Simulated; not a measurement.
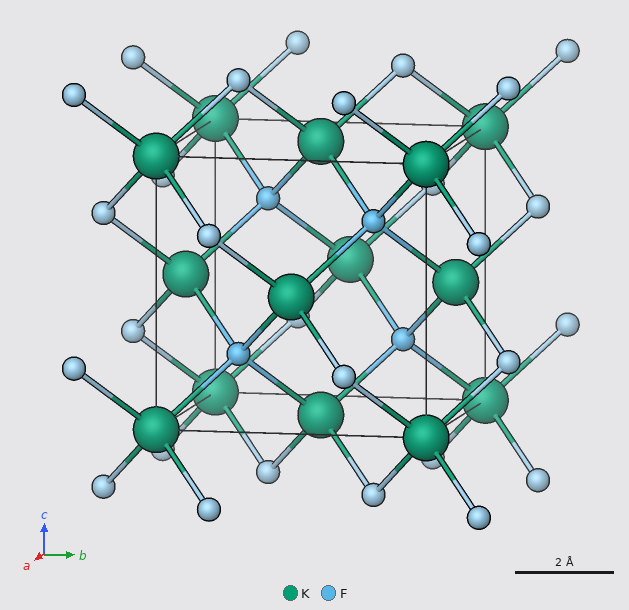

Ball-and-stick drawing of the structure, looking slightly off an axis. The wireframe shows the conventional unit cell. Neighbours across the faces are drawn wherever a bond reaches them, in fainter colours.

KF, zinc blende (sphalerite type), space group F-43m (No. 216), a = 5.691 Å, b = 5.691 Å, c = 5.691 Å, α = 90.00°, β = 90.00°, γ = 90.00°. Its origin is a structure type filled with these elements by a generator (whether the compound takes this form wasn't checked). The cell was then strained or its atoms displaced on purpose. It was run through an electronic-structure code as a DFT input.

This one geometry was computed with an electronic-structure code (DFT, plane waves, PAW) at three levels of theory: r2SCAN, PBE and HSE06. It was relaxed with r2SCAN and then strained.

How does the band gap change with the level of theory?

Answer. PBE: a gap of 5.43 eV, indirect; r2SCAN: a gap of 5.98 eV, indirect; HSE06: a gap of 7.32 eV, indirect.

Collect the results in a table.

Answer.
| level | cutoff (eV) | k-mesh of the run's cell | gap (eV) | pressure (GPa) |
| --- | --- | --- | --- | --- |
| r2SCAN | 500 | 8×8×8 | 5.98 | 2.7 |
| PBE | 420 | 8×8×8 | 5.43 | 3.7 |
| HSE06 | 420 | 6×6×6 | 7.32 | 3.2 |

Gaps are taken on the k-mesh, the band path or extra points of each run.

Wall times with 2 atoms in the input: PBE single point, 0.69 s; r2SCAN single point, 1.4 s; HSE06 single point, 19 s. They ran on 4 threads (processor not recorded). The times give a sense of scale, and aren't a controlled comparison. The program was a development build.
